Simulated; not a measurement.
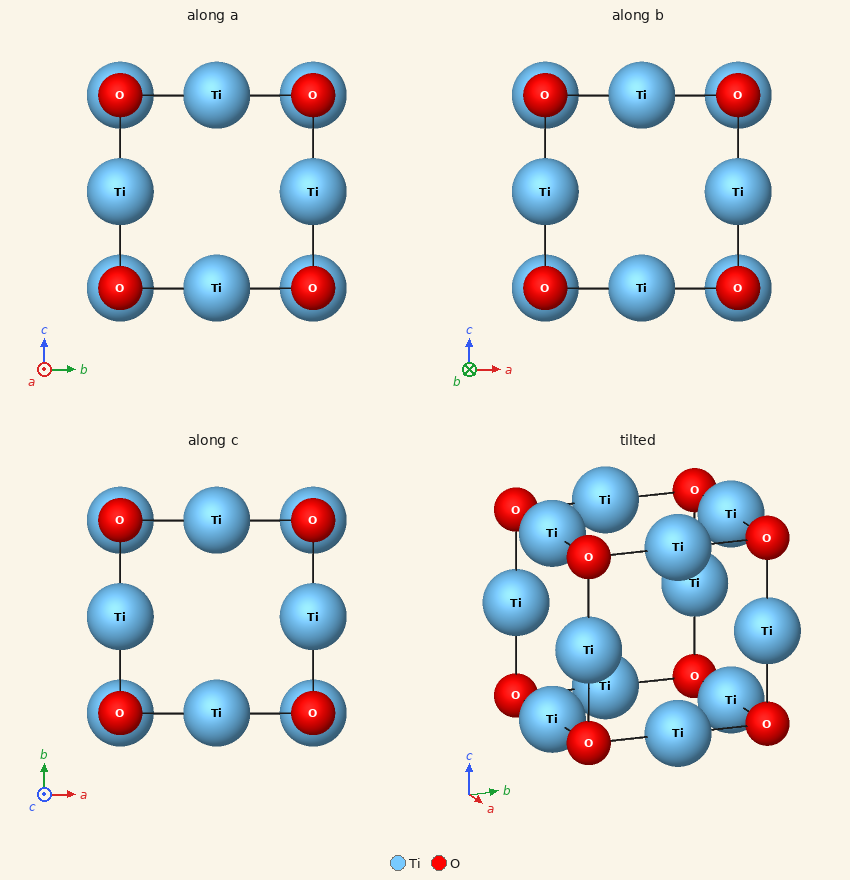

The figure gives a spheres-only picture of the atoms, viewed along the a axis, along the b axis, along the c axis and slightly off an axis. Atoms at the boundary of the conventional unit cell (the box) are drawn once for each face, edge or corner they touch.

Lattice parameters: a = 4.063 Å, b = 4.063 Å, c = 4.063 Å, α = 90.00°, β = 90.00°, γ = 90.00°. Put a along x and b in the xy plane.

From the views, write a POSCAR file.

```
Ti O
1.0
     4.063    0.000    0.000
     0.000    4.063    0.000
     0.000    0.000    4.063
Ti O
3 1
Direct
  0.5000 0.0000 0.0000
  0.0000 0.5000 0.0000
  0.0000 0.0000 0.5000
  0.0000 0.0000 0.0000
```

The initial geometry was a structure type filled with these elements by a generator (whether the compound takes this form wasn't checked). A relaxation with the program, DFT PBE, scalar-relativistic, plane waves, PAW gave the geometry drawn.

The PBE cell relaxation behind this (4 atoms in its input) needed 30 s of wall time on one thread of Intel Xeon Platinum 8488C (Sapphire Rapids), with a peak memory of 0.46 GiB. The host was shared, so the time is rough. The program was a development build.
